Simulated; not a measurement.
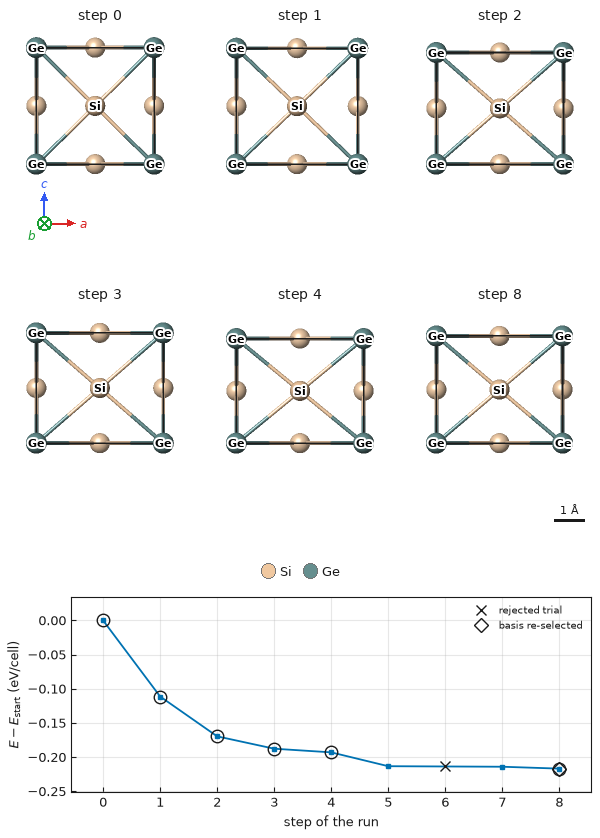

Frames of a relaxation of crystalline Si3Ge (a generated structure, set up in P4/mmm) (coarse preliminary run), marked on the history of the run. The picture is a ball-and-stick view of the cell of the calculation, seen along the b axis.

The calculation used DFT PBE, scalar-relativistic, plane waves, PAW.

Input file:
```yaml
crystal:
  lattice:
    - [3.95037667, 0.0, 0.0]
    - [0.0, 3.95037667, 0.0]
    - [0.0, 0.0, 3.9097722]
  atoms:
    - { symbol: Si, position: [0.0, 0.5, 0.5] }
    - { symbol: Si, position: [0.5, 0.0, 0.5] }
    - { symbol: Si, position: [0.5, 0.5, 0.0] }
    - { symbol: Ge, position: [0.0, 0.0, 0.0] }
basis:
  ecutwfc: 420
kpoints:
  mp_grid: { grid: [4, 4, 4] }
hamiltonian:
  xc: pbe
scf:
  occupations: { method: gaussian, width: 0.1 }
  lower_state_search: "off"
output:
  forces: true
  stress: true
  eigenvalues: true
relax:
  adjacent_minimum: "off"
  f_tol: 0.04
  max_steps: 70
  cell: { stress_tol: 0.4 }
```

Command:
```bash
dft run input.yaml --threads 1 --pin off --max-ram 2560MiB --backend cpu --events-out ev --progress --plain --runs-dir out
```

### Describe the path.

Over 6 accepted moves (8 points after the start) the energy falls by 0.217 eV per cell of the calculation. All forces vanish by symmetry, so only the cell relaxes. The pressure goes from 5.15 to −0.02 GPa. The line search rejected the trial step at point 6 of the run, counted from 0. The SCF was repeated once at an unchanged geometry on a basis and grid sized afresh for the cell, which shifted the energy by 2.8 meV per cell of the calculation at most. The atoms keep their places relative to the cell (all moves are under 0.005 Å). The drawn cell changes as follows: a = b 3.950 → 4.235 Å (+7.2 %), c 3.910 → 3.599 Å (−8.0 %); the volume changes by +5.8 %. Near-neighbour distances that change, for instance: Si3–Ge4 2.793 → 2.995 Å. Among the angles between lasting bonds that change: Ge4–Si1–Ge4 89.4° → 80.7°, Ge4–Si1–Ge4 90.6° → 99.3°. The space group stays P4/mmm (No. 123). Energy changes below include the shifts from bases selected anew. From step 0 to 1: volume +5.9 %, energy −0.111 eV per cell of the calculation. From step 1 to 2: volume +5.6 %, energy −58.3 meV per cell of the calculation. From step 2 to 3: volume −1.6 %, energy −18.1 meV per cell of the calculation. From step 3 to 4: volume −4.6 %, energy −5.3 meV per cell of the calculation. From step 4 to 8: volume +0.8 %, energy −23.8 meV per cell of the calculation.

Limits of the set-up: the k-point mesh may be coarse for a cell with partly filled bands.

Time and hardware: the PBE cell relaxation behind this (4 atoms in its input) needed 16 s on one thread of Arm Neoverse V1, with a peak memory of 0.31 GiB. The host was shared, and the program was a development build.
